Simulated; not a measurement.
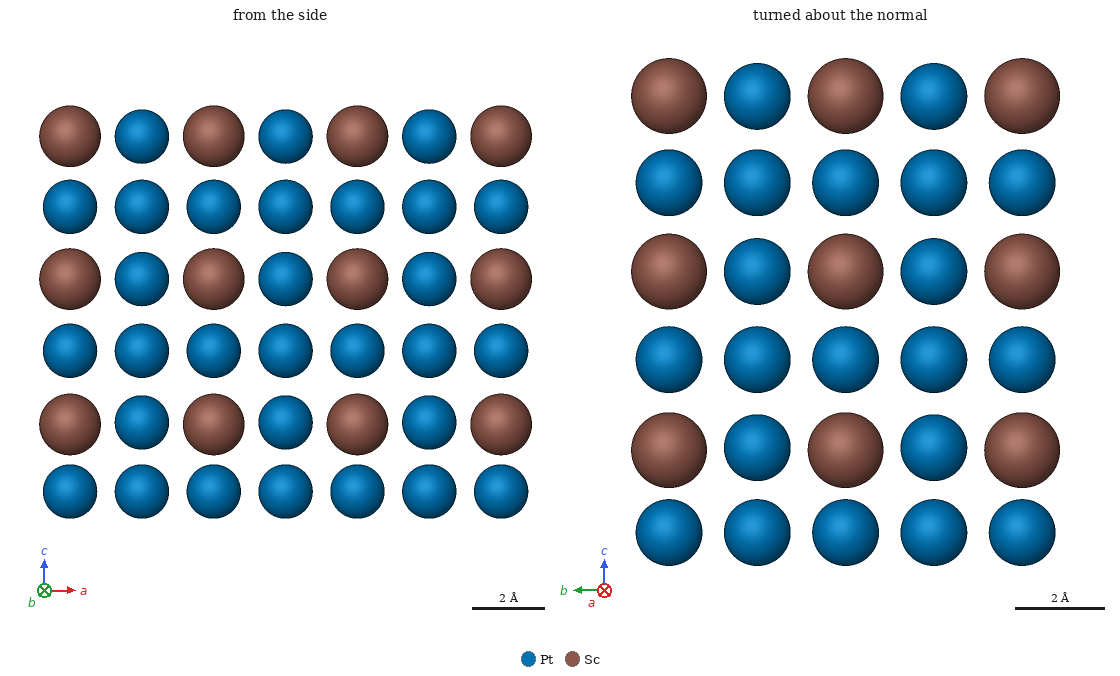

A spheres-only picture of a periodic slab, seen from the side and turned about the normal. The surface normal points up in side views; the vacuum is left out. 3×2 cells are drawn in the plane, with atoms at the edges repeated.

The cell holds 3 Sc, 9 Pt. The slab was cut from bulk ScPt3 (Pm-3m).

> Which species face the vacuum on either side?

The top face ends in Pt and Sc, the bottom face in Pt. The faces differ, so the slab can carry a dipole.

> What is the slab's thickness, atom centre to atom centre?

About 10 Å from the lowest to the highest atom.

> Write the layer sequence, upper face first.

Six planes: ScPt / Pt / ScPt / Pt / ScPt / Pt.

> Which lattice plane is parallel to the surface?

(1 0 0).

Run with DFT PBE, scalar-relativistic, plane waves, PAW and these settings: a basis cut at 420 eV, k-point mesh 9×9×1, Gaussian smearing of 0.1 eV, no spin polarisation.

> Work functions?

4.51 eV at the top and 5.20 eV at the bottom.

Provenance: a structure type filled with these elements by a generator (whether the compound takes this form wasn't checked); a slab was cut from it. The atoms were relaxed in a fixed cell with DFT PBE, scalar-relativistic, plane waves, PAW.

Run time: the PBE relaxation behind this (12 atoms in its input) took 2.5 min (wall time) on 4 threads of Arm Neoverse V1, with a peak memory of 1.5 GiB. The command was `dft run input.yaml --threads 4 --pin off --max-ram 10240MiB --backend cpu --events-out ev --progress --plain --runs-dir out`. The host was shared, and the program was a development build.
